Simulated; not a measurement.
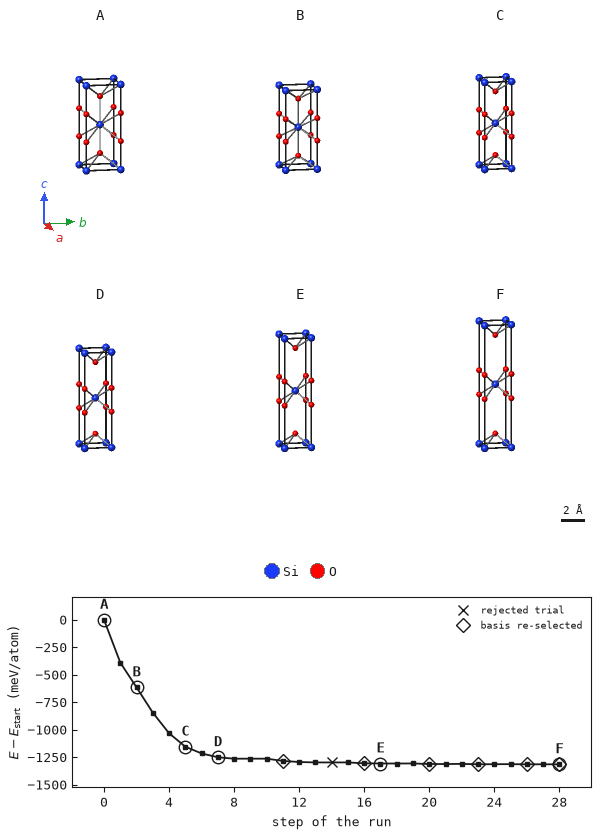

Frames of a relaxation of crystalline SiO2 (built on the MoSi2 (C11b) type) (coarse preliminary run), marked on the history of the run. Style: ball-and-stick. Shown: the conventional cell (2 times the calculation's cell), slightly off an axis. Lengths and directions refer to the drawn axes.

Case: MoSi2 (C11b) type (I4/mmm, No. 139).

The calculation used DFT PBE, scalar-relativistic, plane waves, PAW. Set-up: plane-wave cutoff 420 eV; k-point mesh 8 × 8 × 8; occupations gaussian; smearing width 0.1 eV; collinear spin; cell and atoms relaxed; force threshold 0.04 eV/Å; at most 70 steps.

What happens along the run?

Answer. The largest moves relative to the cell, 0.74 Å, are those of O atoms. Si stays in place. The volume changes by −13.8 %, with a = b 3.120 → 2.411 Å (−22.7 %), c 7.653 → 11.049 Å (+44.4 %). Near-neighbour distances that change, for instance: O–Si 2.564 → 4.437 Å, Si–Si 3.120 → 2.411 Å, O–Si 2.542 → 2.022 Å. The space group stays I4/mmm (No. 139). The energy falls by 1314 meV per atom in 21 accepted moves (28 points after the start). Largest force component: 2 eV/Å at the start, 0.0011 eV/Å at the end. The pressure goes from −29.01 to 0.04 GPa. The line search rejected the trial step at point 14 of the run, counted from 0. At 6 points the geometry stayed and the basis and grid were re-selected for the new cell (energy shift of 20.5 meV per atom at most each time). The program noted that the starting moments weren't kept. Energy changes below include the shifts from bases selected anew. From step 0 to 2: O atoms move most (0.17 Å), volume −21.6 %, energy −614 meV per atom. From step 2 to 5: O atoms move most (0.06 Å), volume −20.8 %, energy −539 meV per atom. From step 5 to 7: O atoms move most (0.08 Å), volume +9.2 %, energy −95.8 meV per atom. From step 7 to 17: O atoms move most (0.14 Å), volume +13.5 %, energy −56.8 meV per atom. From step 17 to 28: O atoms move most (0.13 Å), volume +12.0 %, energy −7.7 meV per atom.

```json
{"step": "0", "E − E(0), meV/atom": "0.00", "largest force component, eV/Å": "2.0423", "pressure, GPa": "-29.01", "volume, Å³/atom": "12.412", "note": ""}
{"step": "1", "E − E(0), meV/atom": "-388.93", "largest force component, eV/Å": "1.0107", "pressure, GPa": "-25.31", "volume, Å³/atom": "10.974", "note": ""}
{"step": "2", "E − E(0), meV/atom": "-614.50", "largest force component, eV/Å": "0.7088", "pressure, GPa": "-17.26", "volume, Å³/atom": "9.736", "note": ""}
{"step": "3", "E − E(0), meV/atom": "-844.30", "largest force component, eV/Å": "0.0882", "pressure, GPa": "-13.69", "volume, Å³/atom": "8.802", "note": ""}
{"step": "4", "E − E(0), meV/atom": "-1031.54", "largest force component, eV/Å": "0.9192", "pressure, GPa": "-1.76", "volume, Å³/atom": "8.076", "note": ""}
{"step": "5", "E − E(0), meV/atom": "-1153.91", "largest force component, eV/Å": "0.3658", "pressure, GPa": "14.58", "volume, Å³/atom": "7.710", "note": ""}
{"step": "6", "E − E(0), meV/atom": "-1215.13", "largest force component, eV/Å": "0.3477", "pressure, GPa": "9.36", "volume, Å³/atom": "7.982", "note": ""}
{"step": "7", "E − E(0), meV/atom": "-1249.72", "largest force component, eV/Å": "0.3601", "pressure, GPa": "3.53", "volume, Å³/atom": "8.422", "note": ""}
{"step": "8", "E − E(0), meV/atom": "-1262.88", "largest force component, eV/Å": "0.0131", "pressure, GPa": "1.43", "volume, Å³/atom": "8.684", "note": ""}
{"step": "9", "E − E(0), meV/atom": "-1262.53", "largest force component, eV/Å": "0.0402", "pressure, GPa": "-0.79", "volume, Å³/atom": "8.777", "note": ""}
{"step": "10", "E − E(0), meV/atom": "-1262.76", "largest force component, eV/Å": "0.0049", "pressure, GPa": "0.01", "volume, Å³/atom": "8.753", "note": ""}
{"step": "11", "E − E(0), meV/atom": "-1283.24", "largest force component, eV/Å": "0.0898", "pressure, GPa": "2.00", "volume, Å³/atom": "8.753", "note": "same geometry, new basis"}
{"step": "12", "E − E(0), meV/atom": "-1292.92", "largest force component, eV/Å": "0.0686", "pressure, GPa": "1.28", "volume, Å³/atom": "9.000", "note": ""}
{"step": "13", "E − E(0), meV/atom": "-1296.84", "largest force component, eV/Å": "0.0821", "pressure, GPa": "0.46", "volume, Å³/atom": "9.343", "note": ""}
{"step": "14", "E − E(0), meV/atom": "-1296.55", "largest force component, eV/Å": "0.1090", "pressure, GPa": "-0.33", "volume, Å³/atom": "9.396", "note": "rejected"}
{"step": "15", "E − E(0), meV/atom": "-1296.79", "largest force component, eV/Å": "0.0001", "pressure, GPa": "0.02", "volume, Å³/atom": "9.372", "note": ""}
{"step": "16", "E − E(0), meV/atom": "-1304.90", "largest force component, eV/Å": "0.0244", "pressure, GPa": "1.29", "volume, Å³/atom": "9.372", "note": "same geometry, new basis"}
{"step": "17", "E − E(0), meV/atom": "-1306.54", "largest force component, eV/Å": "0.0210", "pressure, GPa": "0.82", "volume, Å³/atom": "9.557", "note": ""}
{"step": "18", "E − E(0), meV/atom": "-1306.65", "largest force component, eV/Å": "0.0408", "pressure, GPa": "0.26", "volume, Å³/atom": "9.831", "note": ""}
{"step": "19", "E − E(0), meV/atom": "-1306.17", "largest force component, eV/Å": "0.0120", "pressure, GPa": "0.04", "volume, Å³/atom": "9.907", "note": ""}
{"step": "20", "E − E(0), meV/atom": "-1311.31", "largest force component, eV/Å": "0.0251", "pressure, GPa": "0.34", "volume, Å³/atom": "9.907", "note": "same geometry, new basis"}
{"step": "21", "E − E(0), meV/atom": "-1311.24", "largest force component, eV/Å": "0.0344", "pressure, GPa": "0.26", "volume, Å³/atom": "10.119", "note": ""}
{"step": "22", "E − E(0), meV/atom": "-1310.25", "largest force component, eV/Å": "0.0339", "pressure, GPa": "0.06", "volume, Å³/atom": "10.307", "note": ""}
{"step": "23", "E − E(0), meV/atom": "-1313.36", "largest force component, eV/Å": "0.0260", "pressure, GPa": "0.23", "volume, Å³/atom": "10.307", "note": "same geometry, new basis"}
{"step": "24", "E − E(0), meV/atom": "-1312.93", "largest force component, eV/Å": "0.0068", "pressure, GPa": "0.06", "volume, Å³/atom": "10.464", "note": ""}
{"step": "25", "E − E(0), meV/atom": "-1312.39", "largest force component, eV/Å": "0.0209", "pressure, GPa": "0.01", "volume, Å³/atom": "10.568", "note": ""}
{"step": "26", "E − E(0), meV/atom": "-1314.00", "largest force component, eV/Å": "0.0175", "pressure, GPa": "0.08", "volume, Å³/atom": "10.568", "note": "same geometry, new basis"}
{"step": "27", "E − E(0), meV/atom": "-1313.49", "largest force component, eV/Å": "0.0003", "pressure, GPa": "0.01", "volume, Å³/atom": "10.700", "note": ""}
{"step": "28", "E − E(0), meV/atom": "-1314.27", "largest force component, eV/Å": "0.0011", "pressure, GPa": "0.04", "volume, Å³/atom": "10.700", "note": "same geometry, new basis"}
```

The PBE cell relaxation behind this (3 atoms in its input) needed 2.2 min of wall time on one thread of Arm Neoverse V1, with a peak memory of 0.33 GiB. Launch command: `dft run input.yaml --threads 1 --pin off --max-ram 2560MiB --backend cpu --events-out ev --progress --plain --runs-dir out`. The host was shared, and the program was a development build.
